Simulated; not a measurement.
**C(111) with CH3 on 25 % of the top atoms and H on the rest: bands and core levels**

What would XPS and angle-resolved spectra of C(111) with CH3 on 25 % of the top atoms and H on the rest look like?

Program: an electronic-structure code. Level of theory: DFT, PBE, plane-wave PAW, default files, scalar-relativistic. Results are calculated unless marked as measured.

### 1. The structure

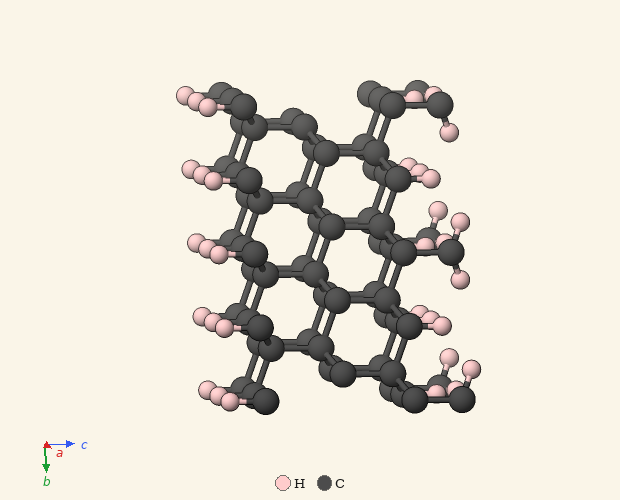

The starting structure, seen from the side, with the c axis across the page (hydrogen pink, carbon dark grey). 1×2×1 cells are drawn. Some periodic images of atoms are drawn too.

The cell holds 35 atoms: 10 H and 25 C. Its edges and angles: a = 5.044 Å, b = 5.044 Å, c = 21.574 Å, α = 90.0°, β = 90.0°, γ = 60.0°. It derives from C. How the cell was made: terminated face; group: CH3; share of top atoms: 0.25; rest: H; oxygen in back bonds: 0; lower face: H. Regions: ad, 7 atoms (1 C and 6 H); L1, 4 atoms (4 C); L2, 4 atoms (4 C); L3, 4 atoms (4 C); mid, 4 atoms (4 C); rest, 12 atoms (8 C and 4 H). Vacuum lies along c.

### 2. Relaxing the atoms

Levels and vacuum steps follow bond lengths, so the atoms are relaxed first. 12 atoms are held to stand for the bulk. A dipole correction cancels the field between unlike faces.

input.yaml

```yaml
crystal:
  lattice:
    - [5.044499777, 0.0, 0.0]
    - [2.5222498885, 4.3686649563, 0.0]
    - [0.0, 0.0, 21.5736689229]
  atoms:
    - { symbol: H, position: [0.204182782, 0.0, 0.675530387] }
    - { symbol: H, position: [0.797038005, 0.203723565, 0.675530387] }
    - { symbol: H, position: [0.00076157, 0.796276435, 0.675530387] }
    - { symbol: C, position: [0.0, 0.0, 0.658843379] }
    - { symbol: H, position: [0.5, 0.0, 0.637984618] }
    - { symbol: H, position: [0.0, 0.5, 0.637984618] }
    - { symbol: H, position: [0.5, 0.5, 0.637984618] }
    - { symbol: C, position: [0.0, 0.0, 0.59070476] }
    - { symbol: C, position: [0.5, 0.0, 0.59070476] }
    - { symbol: C, position: [0.0, 0.5, 0.59070476] }
    - { symbol: C, position: [0.5, 0.5, 0.59070476] }
    - { symbol: C, position: [0.833333333, 0.333333333, 0.566839923] }
    - { symbol: C, position: [0.333333333, 0.333333333, 0.566839923] }
    - { symbol: C, position: [0.833333333, 0.833333333, 0.566839923] }
    - { symbol: C, position: [0.333333333, 0.833333333, 0.566839923] }
    - { symbol: C, position: [0.833333333, 0.333333333, 0.49524541] }
    - { symbol: C, position: [0.333333333, 0.333333333, 0.49524541] }
    - { symbol: C, position: [0.833333333, 0.833333333, 0.49524541] }
    - { symbol: C, position: [0.333333333, 0.833333333, 0.49524541] }
    - { symbol: C, position: [0.166666667, 0.166666667, 0.471380573] }
    - { symbol: C, position: [0.666666667, 0.166666667, 0.471380573] }
    - { symbol: C, position: [0.166666667, 0.666666667, 0.471380573] }
    - { symbol: C, position: [0.666666667, 0.666666667, 0.471380573] }
    - { symbol: C, position: [0.166666667, 0.166666667, 0.39978606] }
    - { symbol: C, position: [0.666666667, 0.166666667, 0.39978606] }
    - { symbol: C, position: [0.166666667, 0.666666667, 0.39978606] }
    - { symbol: C, position: [0.666666667, 0.666666667, 0.39978606] }
    - { symbol: C, position: [0.0, 0.0, 0.375921223] }
    - { symbol: C, position: [0.5, 0.0, 0.375921223] }
    - { symbol: C, position: [0.0, 0.5, 0.375921223] }
    - { symbol: C, position: [0.5, 0.5, 0.375921223] }
    - { symbol: H, position: [0.0, 0.0, 0.324469613] }
    - { symbol: H, position: [0.5, 0.0, 0.324469613] }
    - { symbol: H, position: [0.0, 0.5, 0.324469613] }
    - { symbol: H, position: [0.5, 0.5, 0.324469613] }
kpoints:
  mp_grid: { grid: [6, 6, 1] }
scf:
  occupations: { method: fermi_dirac, width: 0.02 }
  n_extra_bands: 25
hamiltonian:
  xc: pbe
  pseudopotentials: { kind: paw }
output:
  forces: true
  write_potential: true
  volumetric_format: []
efield:
  axis: 3
  dipole_correction: true
relax:
  f_tol: 0.03
  max_steps: 70
  constraints: [{ sites: [23, 24, 25, 26, 27, 28, 29, 30, 31, 32, 33, 34] }]
```

Started as:

```
$ dft run input.yaml --threads 4 --pin off --max-ram 11264MiB --backend cpu --events-out ev --progress --plain --runs-dir out
```

Numbers of over 12 decimals in the logs are rounded to 6 here.

What it wrote:

```text
scf.n_extra_bands = 25 over 55 filled bands (N_el = 110.0): the run solves 80 bands
Engine: dft, aarch64-unknown-linux-gnu
Pseudopotentials: kind: paw
Pseudopotential: H, paw, valence charge 1, recommended cutoff 420 eV (normal), H.paw
Pseudopotential: C, paw, valence charge 4, recommended cutoff 420 eV (normal), C.paw
Functional definition: PBE
  parameter kappa = 0.804
  parameter beta = 0.066725
  exchange = pbe_x(kappa = kappa, mu = beta*pi^2/3)
  correlation = pbe_c(beta = beta)
Crystal: 35 atoms, lattice volume = 475.435 Å³
Basis set: ecut = 420 eV, 9355 PW (Γ), exchange–correlation on 72×72×300 points (8 copies of the dense FFT grid, shifted against one another)
Bands: 80, of which v1, the nominal top of the filled ones, is band 55 counted from 1 (54 counted from 0)
Symmetry: 1 space group operations
Space group: P1 (ITA 1), of the structure as read, at distance tolerance 7.8e-5 Å
k-points: 20 of 36 (time reversal used)
Non-local potential: H, projectors of the file, l = 0: 2, l = 1: 1
Non-local potential: C, projectors of the file, l = 0: 2, l = 1: 2, l = 2: 1
PAW form: soft (Blöchl's): semilocal exchange-correlation on the pseudo side does not see the compensation charge
PAW one-centre angular grid: H, 110 points (default); XC on 64 Gauss nodes
PAW one-centre angular grid: C, 110 points (default); XC on 64 Gauss nodes
Initial density: superposition of atomic densities (neutral atoms: chi_scale 0, normalization atom), corrected by the library's trained network
Initial wavefunctions: pseudopotential atomic-orbital guess
Functional: x = pbe(κ = 0.804, μ = 0.219515), c = pbe(β = 0.066725)
SCF iter   1: F=—  HF=-6431.093197 eV  |F-HF|=—  |Δ(HF+E_count)|=         —  Δρ=3.79e-3  dr2=1.54e-1  ethr=1.77e-3  p=0.069 e·Å  D=2.63e-2 V/Å  ΔV_dip=-0.57 eV  dr2_dipole=1.15e-2  V_vac-E_F(+/−)=2.56/3.13 eV  ⟨swp⟩=16.0  Hψ=13068  notcnv=0  defer=209
efield: sawtooth ramp at fractional position 0.9500 (placed from the atoms, in the widest stretch of the axis that holds none; the zero of the levels goes with the place), width 0.1000; the density the first Hamiltonian is built on has a dipole p = 0.069 e·Å; the dipole correction subtracts the counter field D = 2.63e-2 V/Å, which shifts the + side's vacuum level by -0.57 eV against the − side's; the planar-averaged density in the ramp window peaks in size at 1.5e-4 e/Å³
preconditioner: auto → Resta (q_TF=auto, 2.138 Å⁻¹)  ε∞=2.4  [insulator: Δε(μ)=2.886 eV  Ē_g=15.211 eV  σ=0.020 eV  W_gap=1.00  n_scr=80 (ndim 8)  ℏωp=17.9 eV  f_vac=0.563  D(μ)=0.00/eV (n_scr^D=0)  ε∞_Penn≈2.4  vacuum switching on, ρ_ref=1.7e-2 e/Å³]
SCF iter   2: F=—  HF=-6431.071768 eV  |F-HF|=—  |Δ(HF+E_count)|=   2.14e-2  Δρ=2.47e-3  dr2=2.35e-2  ethr=1.40e-4  p=0.012 e·Å  D=4.74e-3 V/Å  ΔV_dip=-0.10 eV  dr2_dipole=7.07e-4  V_vac-E_F(+/−)=2.42/2.52 eV  ⟨swp⟩=3.5  Hψ=2795  notcnv=0  defer=401
SCF iter   3: F=—  HF=-6431.072467 eV  |F-HF|=—  |Δ(HF+E_count)|=   7.00e-4  Δρ=1.09e-3  dr2=5.02e-3  ethr=2.14e-5  p=0.028 e·Å  D=1.05e-2 V/Å  ΔV_dip=-0.23 eV  dr2_dipole=1.24e-4  V_vac-E_F(+/−)=2.25/2.48 eV  ⟨swp⟩=3.5  Hψ=2064  notcnv=0  defer=401
SCF iter   4: F=—  HF=-6431.073261 eV  |F-HF|=—  |Δ(HF+E_count)|=   7.94e-4  Δρ=1.96e-4  dr2=3.35e-4  ethr=4.57e-6  p=0.019 e·Å  D=7.37e-3 V/Å  ΔV_dip=-0.16 eV  dr2_dipole=4.91e-5  V_vac-E_F(+/−)=2.16/2.31 eV  ⟨swp⟩=4.1  Hψ=2634  notcnv=0  defer=401
SCF iter   5: F=—  HF=-6431.073237 eV  |F-HF|=—  |Δ(HF+E_count)|=   2.42e-5  Δρ=7.41e-5  dr2=2.43e-5  ethr=3.04e-7  p=0.023 e·Å  D=8.66e-3 V/Å  ΔV_dip=-0.19 eV  dr2_dipole=1.60e-6  V_vac-E_F(+/−)=2.14/2.32 eV  ⟨swp⟩=2.5  Hψ=2522  notcnv=0  defer=401
SCF iter   6: F=-6431.073262 eV  HF=-6431.073262 eV  |F-HF|=1.73e-7  |Δ(HF+E_count)|=   2.53e-5  Δρ=2.38e-5  dr2=2.35e-6  ethr=2.05e-8  p=0.022 e·Å  D=8.45e-3 V/Å  ΔV_dip=-0.18 eV  dr2_dipole=3.91e-8  V_vac-E_F(+/−)=2.14/2.32 eV  ⟨swp⟩=12.0  Hψ=14292  notcnv=0
SCF 1 converged in 6 iterations: F = -6431.073262 eV  dr2 = 2.35e-6
  greatest PAW one-centre occupation: 0.667 electrons in one spin orbital (limit 2), on the C atom at site 3 (counted from 0), in its partial waves of l = 0
relax step   1: F+E_penalty+E_count = -6431.07326227 eV  Δ(F+E_penalty+E_count) = +0.000e0 eV  max|allowed force component| = 3.972e0 eV/Å  Δτ_max = 0.0000 Å  (6 SCF iters, dr2 threshold 2.25e-5 eV, accepted)
Initial density: handed on by an earlier stage of this run
Initial wavefunctions: those handed on with the density
iter 1 solved again at ethr=4.13e-4 eV; its pass at ethr=3.10e-3 eV (dr2=4.54e-1 eV) is discarded
SCF iter   1: F=—  HF=-6431.740049 eV  |F-HF|=—  |Δ(HF+E_count)|=         —  Δρ=1.28e-2  dr2=4.72e-1  ethr=4.13e-4  p=0.022 e·Å  D=8.45e-3 V/Å  ΔV_dip=-0.18 eV  dr2_dipole=1.81e-4  V_vac-E_F(+/−)=2.25/2.43 eV  ⟨swp⟩=1.8  Hψ=6711  notcnv=0  defer=383
efield: sawtooth ramp at fractional position 0.9500 (handed on by an earlier solve), width 0.1000; the density the first Hamiltonian is built on has a dipole p = 0.022 e·Å; the dipole correction subtracts the counter field D = 8.45e-3 V/Å, which shifts the + side's vacuum level by -0.18 eV against the − side's; the planar-averaged density in the ramp window peaks in size at 3.2e-6 e/Å³
preconditioner: auto → Resta (q_TF=auto, 2.138 Å⁻¹)  ε∞=2.4  [insulator: Δε(μ)=2.461 eV  Ē_g=14.926 eV  σ=0.020 eV  W_gap=1.00  n_scr=80 (ndim 8)  ℏωp=17.9 eV  f_vac=0.560  D(μ)=0.00/eV (n_scr^D=0)  ε∞_Penn≈2.4  vacuum switching on, ρ_ref=1.6e-2 e/Å³]
SCF iter   2: F=—  HF=-6431.633849 eV  |F-HF|=—  |Δ(HF+E_count)|=   1.06e-1  Δρ=5.81e-3  dr2=7.02e-2  ethr=4.13e-4  p=0.016 e·Å  D=5.95e-3 V/Å  ΔV_dip=-0.13 eV  dr2_dipole=2.11e-4  V_vac-E_F(+/−)=2.27/2.40 eV  ⟨swp⟩=2.1  Hψ=2193  notcnv=0  defer=383
SCF iter   3: F=—  HF=-6431.624867 eV  |F-HF|=—  |Δ(HF+E_count)|=   8.98e-3  Δρ=1.38e-3  dr2=5.77e-3  ethr=6.38e-5  p=0.010 e·Å  D=3.74e-3 V/Å  ΔV_dip=-0.08 eV  dr2_dipole=6.72e-4  V_vac-E_F(+/−)=2.24/2.32 eV  ⟨swp⟩=3.0  Hψ=2687  notcnv=0  defer=403
SCF iter   4: F=—  HF=-6431.624298 eV  |F-HF|=—  |Δ(HF+E_count)|=   5.69e-4  Δρ=3.55e-4  dr2=5.31e-4  ethr=5.24e-6  p=0.027 e·Å  D=1.05e-2 V/Å  ΔV_dip=-0.23 eV  dr2_dipole=1.10e-5  V_vac-E_F(+/−)=2.16/2.38 eV  ⟨swp⟩=2.3  Hψ=2338  notcnv=0  defer=403
SCF iter   5: F=-6431.624257 eV  HF=-6431.624286 eV  |F-HF|=2.89e-5  |Δ(HF+E_count)|=   1.24e-5  Δρ=7.77e-5  dr2=4.18e-5  ethr=9.09e-8  p=0.028 e·Å  D=1.05e-2 V/Å  ΔV_dip=-0.23 eV  dr2_dipole=1.61e-5  V_vac-E_F(+/−)=2.14/2.37 eV  ⟨swp⟩=10.8  Hψ=14609  notcnv=0
SCF 2 converged in 5 iterations: F = -6431.624257 eV  dr2 = 4.18e-5
[...]
preconditioner: auto → Resta (q_TF=auto, 2.138 Å⁻¹)  ε∞=2.4  [insulator: Δε(μ)=2.665 eV  Ē_g=14.962 eV  σ=0.020 eV  W_gap=1.00  n_scr=80 (ndim 8)  ℏωp=17.9 eV  f_vac=0.561  D(μ)=0.00/eV (n_scr^D=0)  ε∞_Penn≈2.4  vacuum switching on, ρ_ref=1.6e-2 e/Å³]
SCF iter   2: F=-6431.688384 eV  HF=-6431.688384 eV  |F-HF|=1.11e-8  |Δ(HF+E_count)|=   1.25e-5  Δρ=3.66e-6  dr2=3.24e-8  ethr=9.09e-11  p=0.021 e·Å  D=8.02e-3 V/Å  ΔV_dip=-0.17 eV  dr2_dipole=8.01e-11  V_vac-E_F(+/−)=2.20/2.37 eV  ⟨swp⟩=7.0  Hψ=10408  notcnv=0
SCF 6 converged in 2 iterations: F = -6431.688384 eV  dr2 = 3.24e-8
relax step   6: F+E_penalty+E_count = -6431.68838376 eV  Δ(F+E_penalty+E_count) = -3.273e-8 eV  max|allowed force component| = 5.594e-3 eV/Å  Δτ_max = 0.0000 Å  (2 SCF iters, accepted)
NSCF: frozen V_eff on 20 k-points
the band table was solved once a step of the walk had ended and its energy, with any forces and stress, was formed, with the checks that follow a solve (12086 applications of the Hamiltonian). They found nothing against the state; the energy, forces and stress were not computed again (output.eigenvalues in the input reference)
WARN: The output density's exchange-correlation potential varies sharply where the density is thin. Do not read a vacuum level from v_tot or v_xc, or from such a field of the output density. On a cell that repeats whose density bears no net charge and no dipole along the vacuum's axis use v_es (v_loc + v_h of the components); under efield.dipole_correction with no amplitude use v_es + v_field, which holds any externa [...]
SCF converged after 2 iterations
Free energy (F): -6431.688384 eV
Harris-Foulkes:  -6431.688384 eV  (|F-HF|=1.11e-8)
Internal energy: -6431.688384 eV  (E = F + TS)
E sigma→0 (E₀):  -6431.688384 eV
Fermi energy:    2.966298 eV
Dipole field:    D = 0.008029 V/Å  (p = 0.021095 e·Å, saw-weighted, corrected)
Work function:   Φ+ = 2.1964 eV   Φ− = 2.3696 eV
Levels:          The Fermi level and band energies are counted from a zero that moves with the ramp; work functions are not
--- Per-component energies (eV) ---
  E_band       = -733.846231
  E_kinetic    = 2442.345967
  E_local      = -80749.417042  (includes V_loc(G=0)·N_el)
  E_nonlocal   = 684.707319
  E_hartree    = 39344.474530
  E_xc         = -1307.061623
  E_vxc        = -1626.407055  (∫ρ·V_xc dr)
  E_paw        = -2486.654110  (= ΣΔE_a)
  E_vpaw       = -174.119546  (= ΣTr[D̂ρ^β])
  E_aug_tail   = -0.013707  (compensation charges beyond the density's cutoff)
  E_efield     = 0.000085  (sawtooth field / dipole correction)
  E_vefield    = 0.116072  (∫n·V_field dr)
  E_ewald      = 35639.930198
  E_smearing   = -0.000000  (= −TS)
  E_closure    = 0.000000  (closes the sum)
  Σ components = -6431.688384   (vs F -6431.688384, Δ=0.00e0)
--- Forces (eV/Å), atoms counted from 1 ---
  atom   1  H      0.00042410    -0.00059722    -0.00085119
  atom   2  H      0.00062157     0.00040844    -0.00040745
  atom   3  H     -0.00035501     0.00012780    -0.00044308
  atom   4  C     -0.00020548     0.00003607     0.00559410
  atom   5  H      0.00076620     0.00075478     0.00279549
  atom   6  H     -0.00023451    -0.00146740     0.00256040
  atom   7  H     -0.00143569     0.00092620     0.00254078
  atom   8  C      0.00005561     0.00002674    -0.00160128
  atom   9  C     -0.00039197    -0.00000926     0.00039602
  atom  10  C      0.00010105     0.00007809     0.00029695
  atom  11  C     -0.00003523    -0.00038444     0.00025619
  atom  12  C      0.00025945    -0.00058561    -0.00158041
  atom  13  C      0.00013849     0.00011589    -0.00145420
  atom  14  C      0.00061554     0.00043964    -0.00130179
  atom  15  C     -0.00016148     0.00011580    -0.00122001
  atom  16  C      0.00038768     0.00077243    -0.00105657
  atom  17  C     -0.00002918     0.00000682     0.00131765
  atom  18  C     -0.00074545    -0.00003238    -0.00099190
  atom  19  C      0.00050549    -0.00073637    -0.00106287
  atom  20  C      0.00019790    -0.00001638    -0.00067509
  atom  21  C      0.00014349     0.00017327    -0.00090170
  atom  22  C     -0.00044625    -0.00009541    -0.00046846
  atom  23  C     -0.00017263    -0.00005321    -0.00136698
  atom  24  C     -0.03225169    -0.00596773    -0.92659802
  atom  25  C      0.02124393    -0.02488579    -0.92656440
  atom  26  C      0.01099759     0.03086362    -0.92673114
  atom  27  C     -0.00004110    -0.00001073    -0.78338074
  atom  28  C     -0.00000479     0.00001046     0.74700917
  atom  29  C      0.00025521     0.00022707     0.79047029
  atom  30  C      0.00006441    -0.00033410     0.79047145
  atom  31  C     -0.00031159     0.00009563     0.79042831
  atom  32  H     -0.00000404    -0.00000013     0.10898861
  atom  33  H     -0.00113305    -0.00217186     0.11184438
  atom  34  H     -0.00131538     0.00206583     0.11184876
  atom  35  H      0.00244797     0.00010592     0.11184222
  max |Σ_I F_I| component: 4.88e-5 eV/Å
--- Band table (eV; the first three rows and the last of 20) ---
  k-point 0: bands = [... 51 lower, 0.5730, 0.5730, 1.6270, 1.6270, 4.2917, 4.5336, 5.6137, 6.2584, ... 21 higher]
  k-point 1: bands = [... 51 lower, 0.2079, 0.2629, 0.9137, 1.3677, 4.4943, 4.6998, 5.8043, 6.4581, ... 21 higher]
  k-point 2: bands = [... 51 lower, -0.7098, -0.4718, 0.1166, 0.7131, 5.0641, 5.1817, 6.3377, 6.4943, ... 21 higher]
  k-point 19: bands = [... 51 lower, -0.3608, -0.2618, -0.0644, -0.0433, 5.7708, 5.9015, 5.9515, 5.9577, ... 21 higher]
--- Relaxed structure (6 steps of the walk, 6 accepted, 0 SCFs on fresh bases) ---
  F+E_penalty+E_count = -6431.68838376 eV   max|allowed force component| = 5.594e-3 eV/Å
  atoms:
    - { symbol: H, position: [0.195037, 0.010061, 0.684521] }
    - { symbol: H, position: [0.794827, 0.195073, 0.684509] }
    - { symbol: H, position: [0.010016, 0.794870, 0.684511] }
    - { symbol: C, position: [-2.3547917428412875e-5, 3.1828261369186696e-7, 0.665046] }
    - { symbol: H, position: [0.504913, 0.000542523, 0.640322] }
    - { symbol: H, position: [0.000553978, 0.494556, 0.640323] }
    - { symbol: H, position: [0.494563, 0.504895, 0.640323] }
    - { symbol: C, position: [-4.125745261352944e-6, 2.8908963281341944e-7, 0.592861] }
    - { symbol: C, position: [0.501239, -0.000122171, 0.589305] }
    - { symbol: C, position: [-0.000122442, 0.498882, 0.589305] }
    - { symbol: C, position: [0.498880, 0.501242, 0.589305] }
    - { symbol: C, position: [0.832969, 0.332692, 0.567407] }
    - { symbol: C, position: [0.333332, 0.333333, 0.566639] }
    - { symbol: C, position: [0.834336, 0.832970, 0.567406] }
    - { symbol: C, position: [0.332686, 0.834339, 0.567407] }
    - { symbol: C, position: [0.833593, 0.332109, 0.495418] }
    - { symbol: C, position: [0.333333, 0.333333, 0.495019] }
    - { symbol: C, position: [0.834297, 0.833593, 0.495417] }
    - { symbol: C, position: [0.332108, 0.834298, 0.495417] }
    - { symbol: C, position: [0.166423, 0.166726, 0.471367] }
    - { symbol: C, position: [0.666849, 0.166423, 0.471367] }
    - { symbol: C, position: [0.166727, 0.666850, 0.471367] }
    - { symbol: C, position: [0.666667, 0.666667, 0.471734] }
    - { symbol: C, position: [0.166667, 0.166667, 0.399786] }
    - { symbol: C, position: [0.666666667, 0.166667, 0.399786] }
    - { symbol: C, position: [0.166667, 0.666666667, 0.399786] }
    - { symbol: C, position: [0.666667, 0.666666667, 0.399786] }
    - { symbol: C, position: [0.0, 0.0, 0.375921223] }
    - { symbol: C, position: [0.5, 0.0, 0.375921223] }
    - { symbol: C, position: [2.7755575615628914e-17, 0.500000, 0.375921223] }
    - { symbol: C, position: [0.5, 0.500000, 0.375921223] }
    - { symbol: H, position: [0.0, 0.0, 0.324469613] }
    - { symbol: H, position: [0.5, 0.0, 0.324469613] }
    - { symbol: H, position: [2.7755575615628914e-17, 0.500000, 0.324469613] }
    - { symbol: H, position: [0.5, 0.500000, 0.324469613] }
```

Wall time 1.7 min (4 threads of Arm Neoverse V1, shared host); peak memory 1.3 GiB.

Relaxation path:

```csv
step,energy less that of the first step (eV),largest force component (eV/Å)
1,0.0000,3.9716
2,-0.5510,1.1226
3,-0.6119,0.3567
4,-0.6146,0.1479
5,-0.6151,0.0056
6,-0.6151,0.0056
```

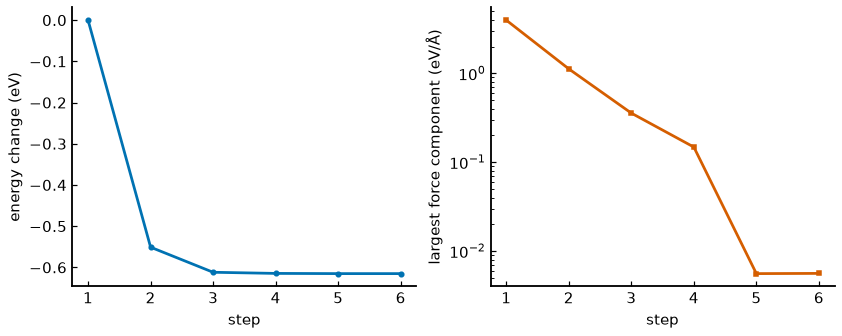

Energy and largest force along the relaxation.

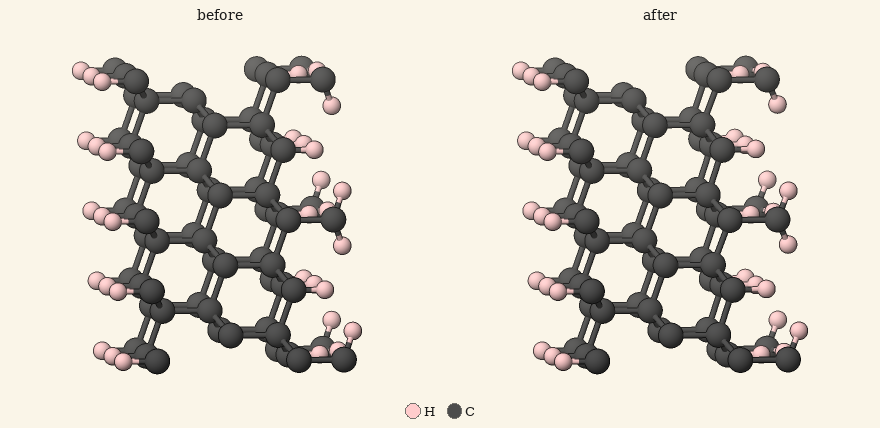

The structure before and after the relaxation, drawn at the same scale.

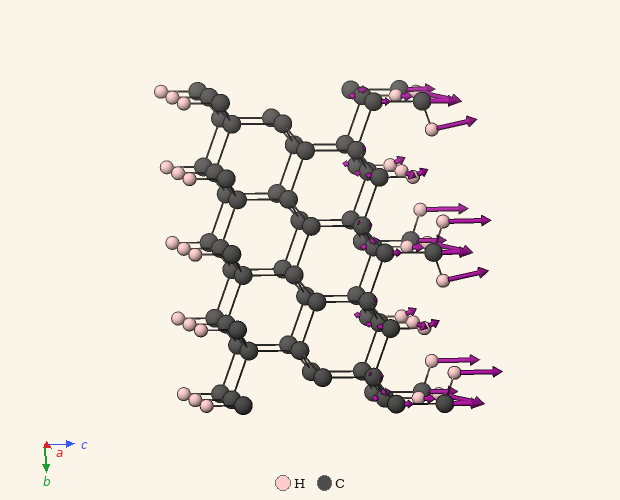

Displacements in the relaxation, exaggerated; the longest in the cell stands for 0.20 Å. 1×2×1 cells are drawn. Some periodic images of atoms are drawn too.

The atoms that moved most (Å):

```csv
atom,dx,dy,dz,length
H2,-0.033,-0.038,0.194,0.200
H1,-0.021,0.044,0.194,0.200
H3,0.043,-0.006,0.194,0.199
C4,0.000,0.000,0.134,0.134
H5,0.026,0.002,0.050,0.057
H7,-0.015,0.021,0.050,0.057
H6,-0.011,-0.024,0.050,0.057
C8,0.000,0.000,0.047,0.047
```

This step gave:

```
free energy                                                         : -6431.6884 eV
Fermi energy                                                        : 2.966 eV
symmetry operations                                                 : 1
gap on the k-mesh                                                   : 2.665 eV
ionisation potential, upper face                                    : 3.536 eV
upper vacuum level less the lowest empty level (Kohn–Sham affinity) : 0.8712 eV
ionisation potential, lower face                                    : 3.709 eV
```

The relaxation ends 18 meV an atom lower, with a largest force component of 0.0056 eV/Å on the free atoms.

(Continued in part 2 of 3.)

[Logs are printed without paths, hosts, clocks, repeated set-up lines and the standing remarks that a program may print on its own settings, such as how far it seeks lower states.]

[Hosts, paths, dates, database ids (printed as entryN), source tags and the programs' standing remarks are cut or masked in the printed files.]

[Maps of the electrostatic potential energy from the program leave out the sawtooth potential of an applied field or a dipole correction, so their vacuum need not be flat; work functions include it.]
